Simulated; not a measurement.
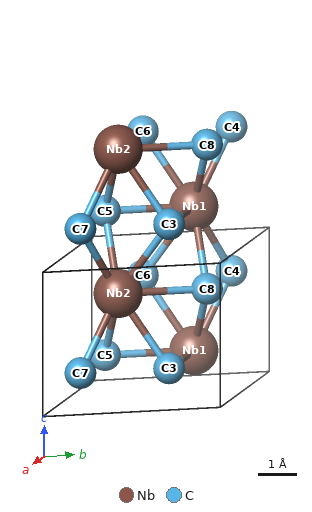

This is the input geometry for a relaxation of solid NbC3 (built on the Ni3Sn (D0_19)_194 type) (coarse preliminary run). A ball-and-stick model of the cell of the calculation, repeated 1 × 1 × 2 with one cell outlined, seen slightly off an axis.

Case: Ni3Sn (D0_19) type (P6_3/mmc, No. 194).

Method: DFT PBE, scalar-relativistic, plane waves, PAW.

The input:
```yaml
crystal:
  lattice:
    - [4.8284613056, 0.0, 0.0]
    - [-2.4142306528, 4.1815701518, 0.0]
    - [0.0, 0.0, 3.8755851922]
  atoms:
    - { symbol: Nb, position: [0.3333333333, 0.6666666667, 0.25] }
    - { symbol: Nb, position: [0.6666666667, 0.3333333333, 0.75] }
    - { symbol: C, position: [0.833, 0.666, 0.25] }
    - { symbol: C, position: [0.167, 0.833, 0.75] }
    - { symbol: C, position: [0.334, 0.167, 0.25] }
    - { symbol: C, position: [0.167, 0.334, 0.75] }
    - { symbol: C, position: [0.833, 0.167, 0.25] }
    - { symbol: C, position: [0.666, 0.833, 0.75] }
basis:
  ecutwfc: 420
kpoints:
  mp_grid: { grid: [6, 6, 4] }
hamiltonian:
  xc: pbe
scf:
  occupations: { method: gaussian, width: 0.1 }
  lower_state_search: "off"
output:
  forces: true
  stress: true
  eigenvalues: true
relax:
  adjacent_minimum: "off"
  f_tol: 0.04
  max_steps: 70
  cell: { stress_tol: 0.4 }
```

Run as
```bash
dft run input.yaml --threads 1 --pin off --max-ram 2560MiB --backend cpu --events-out ev --progress --plain --runs-dir out
```

Where does the relaxation end?

The largest moves relative to the cell, 0.41 Å, are those of C3, C4, C5, C6, C7 and C8. C4 goes along [−1 1 0]. Nb stays in place. Cell: a = b 4.828 → 4.321 Å (−10.5 %), c 3.876 → 5.231 Å (+35.0 %). Volume +8.1 %. Near-neighbour distances that change, for instance: C3–C5 2.419 → 1.453 Å, Nb1–C4 2.385 → 3.096 Å, Nb1–C3 2.414 → 2.199 Å. New near contacts form: C3–C5 (2.42 → 1.45 Å), C3–C7 (2.42 → 1.45 Å), C4–C6 (2.42 → 1.45 Å), C4–C8 (2.42 → 1.45 Å). Bond angles that change, for instance: C3–Nb1–C7 59.9° → 81.4°, Nb1–C3–Nb1 179.9° → 158.6°, C3–Nb1–C3 179.9° → 158.6°. The space group stays P6_3/mmc (No. 194). Over 13 accepted moves (15 points after the start) the energy falls by 977 meV per atom. Largest force component: 0.11 eV/Å at the start, 0.0014 eV/Å at the end. Pressure: −17.85 GPa at the start and 0.11 GPa at the end. The SCF was repeated twice at an unchanged geometry on a basis and grid sized afresh for the cell, which shifted the energy by 41.8 meV per atom at most.

The structure at the end:

```
CELL_PARAMETERS angstrom
4.32135 0.00000 0.00000
-2.16067 3.74240 0.00000
0.00000 0.00000 5.23129
ATOMIC_POSITIONS crystal
Nb 0.33333 0.66667 0.25000
Nb 0.66667 0.33333 0.75000
C 0.88790 0.77580 0.25000
C 0.11210 0.88790 0.75000
C 0.22420 0.11210 0.25000
C 0.11210 0.22420 0.75000
C 0.88790 0.11210 0.25000
C 0.77580 0.88790 0.75000
```

After the run, drawn alike:

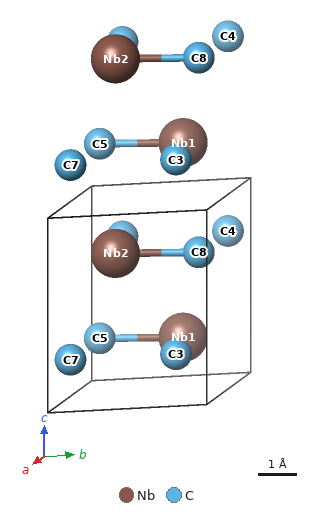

Limits of the set-up: the k-point mesh may be coarse for a cell with partly filled bands.

The PBE cell relaxation behind this (8 atoms in its input) took 72 s on one thread of Intel Xeon Platinum 8259CL (Skylake/Cascade Lake), with a peak memory of 0.42 GiB. The host was shared, and the program was a development build.
